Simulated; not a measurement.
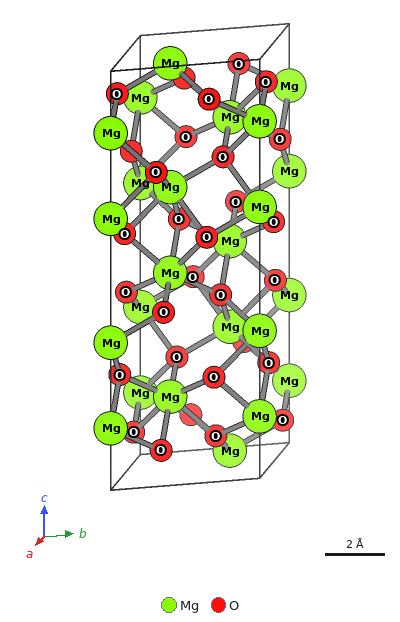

Fig. 1: The input geometry (ball-and-stick view of the cell 3 times as large as that of the calculation, set on its symmetry axes, seen slightly off an axis).

**Single-point calculation, with input and output: Mg2O3**

The run: single-point calculation of Mg2O3 (10 atoms in the cell). Method and program: DFT PBE, scalar-relativistic, plane waves, PAW, spin-polarised.

The structure was made by swapping elements on the sites of another compound; it need not be a known phase. It belongs to a series of runs on one base structure; here: corundum type (R-3c, No. 167). Figures and captions count atoms from 1; the log counts them from 0 in places.

### Output
```
Engine: dft, x86_64-unknown-linux-gnu
Pseudopotentials: kind: paw
Pseudopotential: Mg, paw, valence charge 10, recommended cutoff 420 eV (normal), Mg.paw
Pseudopotential: O, paw, valence charge 6, recommended cutoff 420 eV (normal), O.paw
Functional definition: PBE
  parameter kappa = 0.804
  parameter beta = 0.06672455060314922
  exchange = pbe_x(kappa = kappa, mu = beta*pi^2/3)
  correlation = pbe_c(beta = beta)
Crystal: 10 atoms, lattice volume = 122.057 Å³
Basis set: ecut = 420 eV, 2363 PW (Γ), exchange–correlation on 80×80×80 points (8 copies of the dense FFT grid, shifted against one another)
Bands: 51, of which v1, the nominal top of the filled ones, is band 38 counted from 1 (37 counted from 0)
Symmetry: 12 space group operations
Space group: R-3c (ITA 167), of the structure as read, at distance tolerance 5.0e-5 Å
Magnetic group: BNS 167.103 (UNI 1333), of the structure as read, at distance tolerance 5.0e-5 Å
k-points: 32 of 216
Non-local potential: Mg, projectors of the file, l = 0: 3, l = 1: 2, l = 2: 1
Non-local potential: O, projectors of the file, l = 0: 2, l = 1: 2, l = 2: 1
PAW form: soft (Blöchl's): semilocal exchange-correlation on the pseudo side does not see the compensation charge
PAW one-centre angular grid: Mg, 110 points (default); XC on 64 Gauss nodes
PAW one-centre angular grid: O, 110 points (default); XC on 64 Gauss nodes
Initial density: superposition of atomic densities (chi_scale 0.1, normalization cell, long waves kept (reshape's long-wave potential 0.01 eV rms))
Starting moments: Σ|m| = 6 μB on 6 of 10 sites
Initial wavefunctions: pseudopotential atomic-orbital guess
Functional: x = pbe(κ = 0.804, μ = 0.2195149727645171), c = pbe(β = 0.06672455060314922)
SCF iter   1: F=—  HF=-11102.278492 eV  |F-HF|=—  |Δ(HF+E_count)|=         —  Δρ=4.96e-2 (↑4.17e-2 ↓4.96e-2)  dr2=4.33e0  dr2_m=6.90e-1  M=4.000 μB ∫|m|=4.287 μB  β_m=0.30  ethr=3.10e-3  ⟨swp⟩=7.9  Hψ=14441  notcnv=0  defer=12
preconditioner: auto → Kerker (q_TF=auto, 2.521 Å⁻¹)  [metal: Δε(μ)=0.003 eV  Ē_g=14.435 eV  σ=0.100 eV  W_gap=0.02  n_scr=26 (ndim 8)  ℏωp=22.3 eV  f_vac=0.000  D(μ)=6.08/eV (n_scr^D=58)]
spin=Collinear: Kerker preconditioning applied to the charge; magnetization (m = ρ↑ − ρ↓) channel mixes plain (no charge-response kernel on spin).
SCF iter   2: F=—  HF=-11101.866351 eV  |F-HF|=—  |Δ(HF+E_count)|=   4.12e-1  Δρ=3.81e-2 (↑2.84e-2 ↓3.81e-2)  dr2=2.52e0  dr2_m=4.05e-1  M=4.000 μB ∫|m|=4.256 μB  β_m=0.30  ethr=3.10e-3  ⟨swp⟩=2.0  Hψ=4154  notcnv=0  defer=382
SCF iter   3: F=—  HF=-11101.405769 eV  |F-HF|=—  |Δ(HF+E_count)|=   4.61e-1  Δρ=1.63e-2 (↑1.37e-2 ↓1.63e-2)  dr2=3.55e-1  dr2_m=1.86e-1  M=4.000 μB ∫|m|=4.220 μB  β_m=0.30  ethr=3.10e-3  ⟨swp⟩=3.1  Hψ=5874  notcnv=0  defer=379
SCF iter   4: F=—  HF=-11101.378965 eV  |F-HF|=—  |Δ(HF+E_count)|=   2.68e-2  Δρ=1.11e-2 (↑1.11e-2 ↓1.01e-2)  dr2=1.17e-1  dr2_m=1.07e-1  M=4.000 μB ∫|m|=4.207 μB  β_m=0.30  ethr=4.67e-4  ⟨swp⟩=3.0  Hψ=5990  notcnv=0  defer=380
SCF iter   5: F=—  HF=-11101.386083 eV  |F-HF|=—  |Δ(HF+E_count)|=   7.12e-3  Δρ=9.22e-3 (↑9.22e-3 ↓6.45e-3)  dr2=3.48e-2  dr2_m=6.09e-2  M=4.000 μB ∫|m|=4.195 μB  β_m=0.30  ethr=1.54e-4  ⟨swp⟩=2.2  Hψ=4451  notcnv=0  defer=380
SCF iter   6: F=—  HF=-11101.416563 eV  |F-HF|=—  |Δ(HF+E_count)|=   3.05e-2  Δρ=6.96e-3 (↑5.07e-3 ↓6.96e-3)  dr2=5.30e-3  dr2_m=3.89e-2  M=4.000 μB ∫|m|=4.186 μB  β_m=0.30  ethr=4.58e-5  ⟨swp⟩=2.0  Hψ=4382  notcnv=0  defer=376
SCF iter   7: F=—  HF=-11101.429590 eV  |F-HF|=—  |Δ(HF+E_count)|=   1.30e-2  Δρ=6.09e-3 (↑3.69e-3 ↓6.09e-3)  dr2=5.06e-3  dr2_m=2.56e-2  M=4.000 μB ∫|m|=4.181 μB  β_m=0.30  ethr=6.98e-6  ⟨swp⟩=2.5  Hψ=5426  notcnv=0  defer=376
Mixer restart at iter 7: flushing history
spin-set hold released at iteration 7 (site moments contracting): the magnetisation degrees of freedom join the quasi-Newton model from the next iteration; the mixer history was flushed
SCF iter   8: F=—  HF=-11101.438268 eV  |F-HF|=—  |Δ(HF+E_count)|=   8.68e-3  Δρ=5.19e-3 (↑2.78e-3 ↓5.19e-3)  dr2=4.77e-3  dr2_m=1.69e-2  M=4.000 μB ∫|m|=4.178 μB  β_m=0.53  ethr=6.66e-6  ⟨swp⟩=1.5  Hψ=3734  notcnv=0  defer=376
SCF iter   9: F=—  HF=-11101.453825 eV  |F-HF|=—  |Δ(HF+E_count)|=   1.56e-2  Δρ=1.69e-3 (↑4.08e-4 ↓1.69e-3)  dr2=1.98e-3  dr2_m=1.03e-3  M=4.000 μB ∫|m|=4.167 μB  β_m=0.79  ethr=6.27e-6  ⟨swp⟩=2.0  Hψ=4333  notcnv=0  defer=376
SCF iter  10: F=—  HF=-11101.454369 eV  |F-HF|=—  |Δ(HF+E_count)|=   5.44e-4  Δρ=2.12e-4 (↑1.84e-4 ↓2.12e-4)  dr2=3.00e-4  dr2_m=8.29e-6  M=4.000 μB ∫|m|=4.163 μB  β_m=0.89  ethr=2.61e-6  ⟨swp⟩=2.1  Hψ=4219  notcnv=0  defer=373
SCF iter  11: F=—  HF=-11101.454376 eV  |F-HF|=—  |Δ(HF+E_count)|=   7.69e-6  Δρ=1.05e-4 (↑8.70e-5 ↓1.05e-4)  dr2=8.60e-5  dr2_m=7.37e-7  M=4.000 μB ∫|m|=4.163 μB  β_m=0.95  ethr=3.95e-7  ⟨swp⟩=2.3  Hψ=3777  notcnv=0  defer=373
SCF iter  12: F=—  HF=-11101.454367 eV  |F-HF|=—  |Δ(HF+E_count)|=   9.44e-6  Δρ=7.11e-5 (↑6.25e-5 ↓7.11e-5)  dr2=1.58e-5  dr2_m=8.21e-7  M=4.000 μB ∫|m|=4.163 μB  β_m=0.91  ethr=1.13e-7  ⟨swp⟩=2.0  Hψ=4141  notcnv=0  defer=373
SCF iter  13: F=—  HF=-11101.454372 eV  |F-HF|=—  |Δ(HF+E_count)|=   5.02e-6  Δρ=1.90e-5 (↑1.75e-5 ↓1.90e-5)  dr2=1.52e-6  dr2_m=4.00e-8  M=4.000 μB ∫|m|=4.163 μB  β_m=0.95  ethr=2.08e-8  ⟨swp⟩=2.0  Hψ=4154  notcnv=0  defer=373
SCF iter  14: F=—  HF=-11101.454373 eV  |F-HF|=—  |Δ(HF+E_count)|=   1.66e-6  Δρ=6.45e-6 (↑4.77e-6 ↓6.45e-6)  dr2=1.06e-7  dr2_m=7.09e-9  M=4.000 μB ∫|m|=4.163 μB  β_m=0.98  ethr=2.00e-9  ⟨swp⟩=2.0  Hψ=4447  notcnv=0  defer=373
SCF iter  15: F=-11101.454374 eV  HF=-11101.454374 eV  |F-HF|=1.03e-8  |Δ(HF+E_count)|=   1.90e-7  Δρ=1.86e-6 (↑1.14e-6 ↓1.86e-6)  dr2=6.35e-9  dr2_m=8.86e-10  M=4.000 μB ∫|m|=4.163 μB  ethr=1.32e-10  ⟨swp⟩=11.0  Hψ=14645  notcnv=0
SCF 1 converged in 15 iterations: F = -11101.454374 eV  dr2 = 6.35e-9
  greatest PAW one-centre occupation: 1.000 electrons in one spin orbital (limit 2), on the Mg atom at site 3 (counted from 0), in its partial waves of l = 0
```

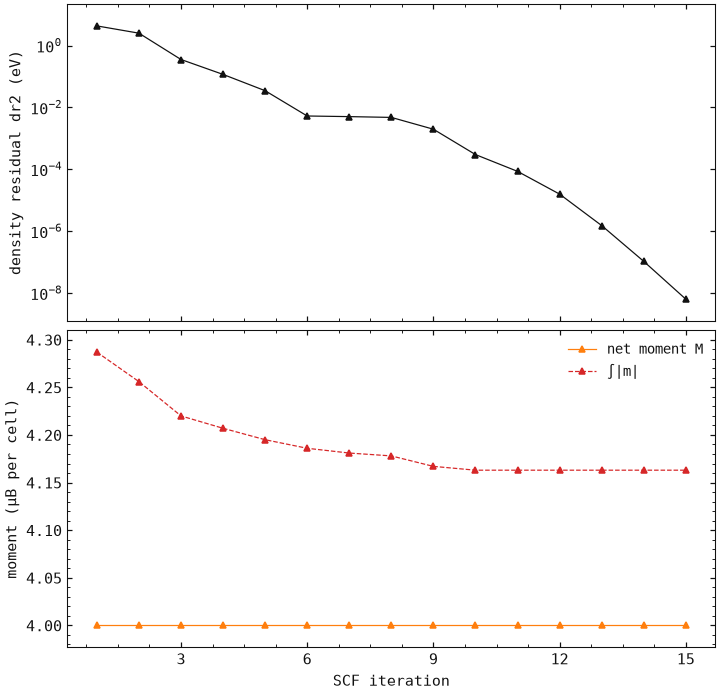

Fig. 2: Convergence of the self-consistent field: density residual dr2 and magnetic moment against the SCF iteration. The residual falls at every step. The net moment stays at 4.0 μB per cell.

```
SCF converged after 15 iterations
Magnetization: 4.0000 μB (40.0000 up, 36.0000 down)
Absolute magnetization: 4.1636 μB (∫|ρ↑−ρ↓|, with the PAW one-centre terms)
Spin contamination: 0.0180 ħ² per cell (⟨S²⟩ above its minimum at these occupations)
Per-site moments (μB) at R_I (Å): [(-0.0023500870337715344, 0.8632691269154152), (-0.0023500870337717947, 0.8632691269154155), (-0.002350087033771741, 0.8632691269154157), (-0.0023500870337718693, 0.8632691269154157), (0.605482337481766, 0.8632691269154158), (0.6054823374817658, 0.8632691269154157), (0.6054823374817656, 0.8632691269154157), (0.6054823374817658, 0.8632691269154155), (0.6054823374817654, 0.8632691269154152), (0.6054823374817658, 0.8632691269154152)]
Free energy (F): -11101.454374 eV
Harris-Foulkes:  -11101.454374 eV  (|F-HF|=1.03e-8)
Internal energy: -11101.428401 eV  (E = F + TS)
E sigma→0 (E₀):  -11101.441387 eV
Entropy (-TS):   -0.025972 eV (-2.597 meV/atom)
Fermi energy:    3.866939 eV
--- Per-component energies (eV) ---
  E_band       = -1471.752452
  E_kinetic    = 1342.233017
  E_local      = -8237.589028  (includes V_loc(G=0)·N_el)
  E_nonlocal   = 670.714851
  E_hartree    = 2892.853821
  E_xc         = -555.755670
  E_vxc        = -710.057347  (∫ρ·V_xc dr)
  E_paw        = -2115.251272  (= ΣΔE_a)
  E_vpaw       = -322.778019  (= ΣTr[D̂ρ^β])
  E_aug_tail   = 0.014283  (compensation charges beyond the density's cutoff)
  E_ewald      = -5098.648403
  E_smearing   = -0.025972  (= −TS)
  E_closure    = 0.000000  (closes the sum)
  Σ components = -11101.454374   (vs F -11101.454374, Δ=0.00e0)
--- Forces (eV/Å), atoms counted from 1 ---
  atom   1  Mg    -0.00000000    -0.00000000    -0.15569071
  atom   2  Mg    -0.00000000     0.00000000     0.15569071
  atom   3  Mg     0.00000000     0.00000000     0.15569071
  atom   4  Mg     0.00000000    -0.00000000    -0.15569071
  atom   5  O      0.19543262     0.00000000    -0.00000000
  atom   6  O     -0.09771631     0.16924961    -0.00000000
  atom   7  O     -0.09771631    -0.16924961     0.00000000
  atom   8  O     -0.19543262     0.00000000    -0.00000000
  atom   9  O      0.09771631    -0.16924961     0.00000000
  atom  10  O      0.09771631     0.16924961    -0.00000000
  max |Σ_I F_I| component: 2.78e-17 eV/Å
--- Stress (GPa, compression-positive) ---
       -7.004451       0.000000       0.000000
        0.000000      -7.004451      -0.000000
       -0.000000      -0.000000      -8.276194
  P = ⅓ Tr σ = -7.4284 GPa (-74.284 kbar)
--- Band table (eV; the first three rows and the last of 64) ---
  k-point 0 ↑: bands = ["-68.5967", "-68.5951", "-68.5947", "-68.5933", "-35.3791", "-35.3723", "-35.3561", "-35.3561", "-35.3550", "-35.3542", "-35.3529", "-35.3529", "-35.3405", "-35.3405", "-35.3379", "-35.3379", "-13.3521", "-12.4304", "-12.3317", "-12.3317", "-12.2548", "-12.2548", "-0.1227", "0.5687", "0.8037", "0.8037", "0.9122", "0.9122", "1.3322", "1.5257", "1.9823", "2.4939", "2.4939", "2.8470", "2.8470", "2.9668", "2.9668", "3.2710", "3.3380", "3.3380", "8.9260", "13.0335", "14.3341", "15.1560", "15.1560", "15.3254", "15.5545", "15.5545", "15.7396", "16.0444", "16.2109"]
  k-point 1 ↑: bands = ["-68.5966", "-68.5951", "-68.5947", "-68.5935", "-35.3786", "-35.3726", "-35.3560", "-35.3560", "-35.3552", "-35.3546", "-35.3533", "-35.3518", "-35.3401", "-35.3401", "-35.3395", "-35.3378", "-13.2869", "-12.4560", "-12.3590", "-12.3440", "-12.2719", "-12.2540", "-0.0202", "0.3803", "0.6552", "0.7742", "0.7842", "1.2013", "1.6268", "1.8075", "2.1280", "2.3564", "2.4817", "2.7959", "2.8374", "2.8785", "2.9005", "3.0335", "3.2396", "3.3007", "9.3676", "13.3032", "13.9622", "14.4667", "14.5842", "15.1996", "15.7398", "15.7836", "15.8941", "16.1019", "16.1491"]
  k-point 2 ↑: bands = ["-68.5962", "-68.5952", "-68.5946", "-68.5938", "-35.3772", "-35.3736", "-35.3565", "-35.3564", "-35.3554", "-35.3552", "-35.3525", "-35.3492", "-35.3429", "-35.3402", "-35.3388", "-35.3376", "-13.1075", "-12.6157", "-12.3579", "-12.3450", "-12.3112", "-12.2669", "0.1386", "0.3677", "0.3994", "0.7555", "0.8712", "1.6716", "1.8360", "2.0078", "2.2522", "2.3045", "2.3459", "2.4916", "2.6489", "2.7912", "2.8832", "2.9357", "3.1427", "3.1724", "10.4073", "12.8880", "13.8324", "13.9111", "14.0934", "14.9613", "15.6566", "15.7631", "15.9618", "16.0266", "16.3453"]
  k-point 31 ↓: bands = ["-68.6005", "-68.6005", "-68.5983", "-68.5983", "-35.3782", "-35.3782", "-35.3610", "-35.3610", "-35.3601", "-35.3601", "-35.3601", "-35.3601", "-35.3440", "-35.3440", "-35.3440", "-35.3440", "-11.9264", "-11.9264", "-11.2334", "-11.2334", "-11.2334", "-11.2334", "1.2765", "1.2765", "1.8602", "1.8602", "1.8602", "1.8602", "2.0329", "2.0329", "3.2618", "3.2618", "3.3136", "3.3136", "3.3136", "3.3136", "4.2301", "4.2301", "4.2301", "4.2301", "11.5510", "11.5510", "15.2257", "15.2257", "15.5134", "15.5134", "15.5134", "15.5134", "16.1200", "16.1200", "17.7754"]
--- Löwdin populations: 10 sites ---
  site symbol       q [e]    m [muB]
     0     Mg      8.4293    -0.0219
     1     Mg      8.4293    -0.0219
     2     Mg      8.4293    -0.0219
     3     Mg      8.4293    -0.0219
     4      O      6.9687     0.6920
     5      O      6.9687     0.6920
     6      O      6.9687     0.6920
     7      O      6.9687     0.6920
     8      O      6.9687     0.6920
     9      O      6.9687     0.6920
  spilling = 0.006196 (of n_electrons = 76.000000)
```

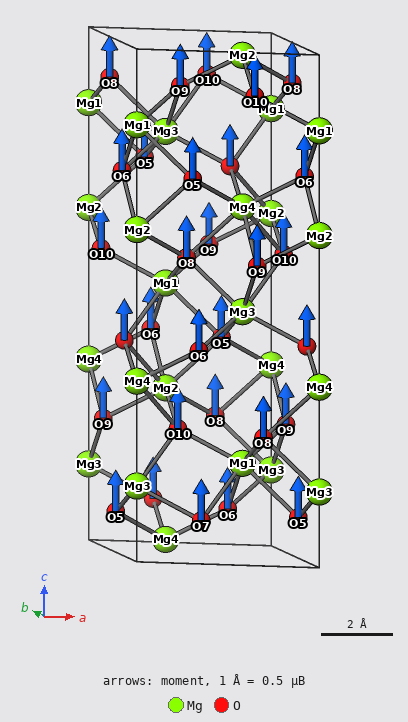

Fig. 3: Magnetic moments of the sites as blue arrows (ball-and-stick view of the cell 3 times as large as that of the calculation, set on its symmetry axes, seen slightly off an axis; atoms are numbered from 1 in the order of the input); small moments hardly show. The run is collinear, so the axis drawn is arbitrary. Site moments: all 6 O atoms (0.61 μB). They are counted near the atoms and needn't add up to the moment of the cell.

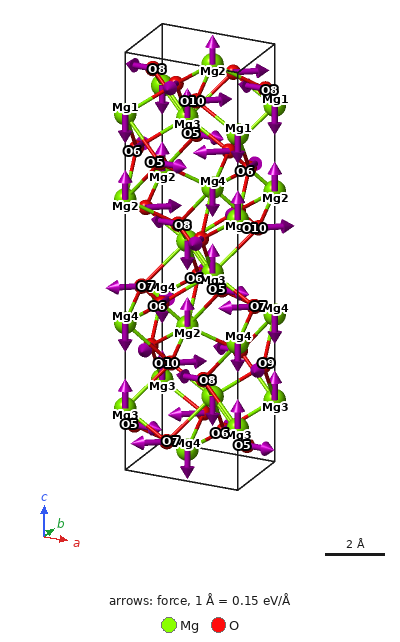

Fig. 4: Forces on the atoms as pink arrows (ball-and-stick view of the cell 3 times as large as that of the calculation, set on its symmetry axes, seen slightly off an axis; atoms are numbered from 1 in the order of the input). The largest act on all 6 O atoms (0.20 eV/Å); all 4 Mg atoms (0.16 eV/Å). The geometry is not a stationary point of this energy.

The run was set up as follows.

### Input file
```yaml
crystal:
  lattice:
    - [2.6850685501, 1.5502250502, 4.8872279795]
    - [-2.6850685501, 1.5502250502, 4.8872279795]
    - [0.0, -3.1004501004, 4.8872279795]
  atoms:
    - { symbol: Mg, position: [0.85218, 0.85218, 0.85218] }
    - { symbol: Mg, position: [0.64782, 0.64782, 0.64782] }
    - { symbol: Mg, position: [0.14782, 0.14782, 0.14782] }
    - { symbol: Mg, position: [0.35218, 0.35218, 0.35218] }
    - { symbol: O, position: [0.05625, 0.44375, 0.75], spin: 1.0 }
    - { symbol: O, position: [0.75, 0.05625, 0.44375], spin: 1.0 }
    - { symbol: O, position: [0.44375, 0.75, 0.05625], spin: 1.0 }
    - { symbol: O, position: [0.94375, 0.55625, 0.25], spin: 1.0 }
    - { symbol: O, position: [0.25, 0.94375, 0.55625], spin: 1.0 }
    - { symbol: O, position: [0.55625, 0.25, 0.94375], spin: 1.0 }
basis:
  ecutwfc: 420
kpoints:
  mp_grid: { grid: [6, 6, 6] }
hamiltonian:
  xc: pbe
scf:
  occupations: { method: gaussian, width: 0.1 }
  lower_state_search: "off"
output:
  forces: true
  stress: true
  eigenvalues: true
  populations: true
magnetization:
  spin_polarized: true
```

Launch command:
```bash
dft run input.yaml --threads 1 --pin off --max-ram 2560MiB --backend cpu --events-out ev --progress --plain --runs-dir out
```

### Summary

| quantity | value |
| --- | --- |
| outcome | converged |
| space group (tolerance 0.01 Å) | R-3c (167) |
| electrons treated | 76 |
| free energy | −11101.4544 eV |
| Fermi energy | 3.867 eV |
| gap on the k-point mesh | none (metallic) |
| net moment of the cell | 4.00 μB |
| integrated absolute moment | 4.16 μB |
| pressure | −7.43 GPa |
| largest force (length of the vector) | 0.195 eV/Å |
| hardware | 1 thread of Intel Xeon @ 2.90GHz (Ice Lake), 192 GiB of memory available, shared host |
| wall time | 27 s |
| peak memory | 0.6 GiB |

### Notes

The cell is under a tension of 7.4 GPa at this level, so it is not at its volume of zero pressure.
